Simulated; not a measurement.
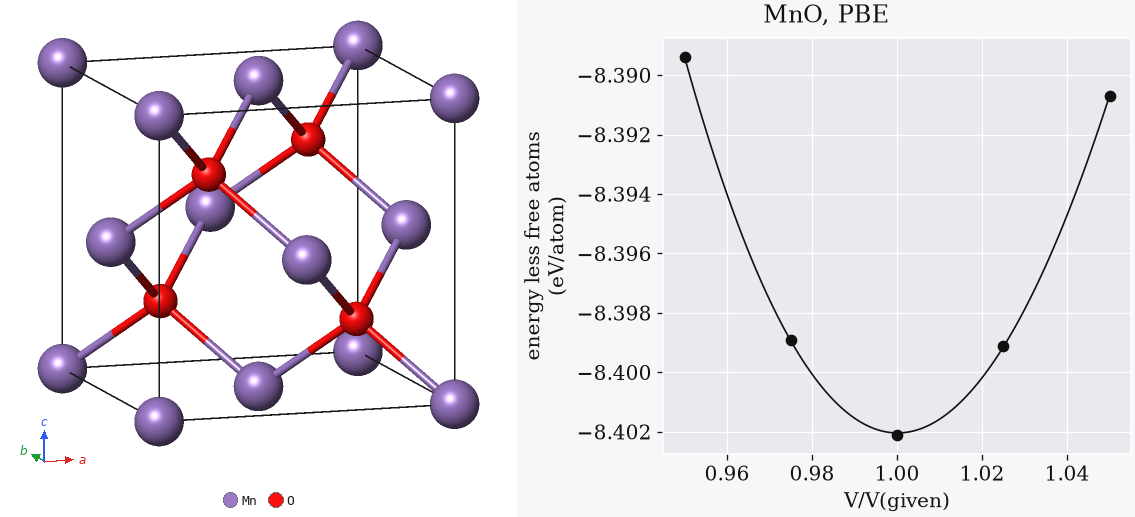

The plot gives the computed energy less free atoms against V/V(given) for MnO, space group F-43m (No. 216) (cell built by us, not taken from a database). The conventional cell is drawn beside the plot.

Starting cell:
```xyz
2
Lattice="0.0000 2.4002 2.4002 2.4002 0.0000 2.4002 2.4002 2.4002 0.0000" Properties=species:S:1:pos:R:3 pbc="T T T"
Mn    0.0000    0.0000    0.0000
O     1.2001    1.2001    1.2001
```

Method: periodic Kohn-Sham DFT of a crystal at fixed atoms, scaled to the stated factor times the given cell; pressure positive in compression, energy less spherical unpolarised free atoms. Level: PBE, collinear spin. The state reached is ferromagnetic.

| setting | value |
| --- | --- |
| method | all-electron LAPW |
| relativity | scalar |
| k mesh | 14×14×14 |
| occupations | Fermi–Dirac |
| smearing width | 0.05 eV |
| basis error target | 0.5 (meV/atom) |
| nucleus | Gaussian |

V(given) is 13.83 Å³/atom.

From this curve and the settings, what does the calculation give for the pressure and cell moment at the same points?

The pressure falls from 5.8 GPa at V/V(given) 0.950 to −5.1 GPa at 1.050, and changes sign near 1.000. The cell moment rises from 4.937 μB at V/V(given) 0.950 to 4.999 μB at 1.050.

```
V/V(given)  pressure (GPa)  cell moment (μB)
     0.950             5.8             4.937
     0.975             3.0             4.985
     1.000             0.0             4.997
     1.025            -2.7             4.999
     1.050            -5.1             4.999
```

Limits of the calculation: semilocal functional can close the gap of open d or f salts; the moment on Mn can depend on the start.

Time and hardware: 5 timed runs behind this (inputs of 2 atoms) needed 91 to 99 s of wall time each (median 98 s), on one thread (processor not recorded). The program was a development build.
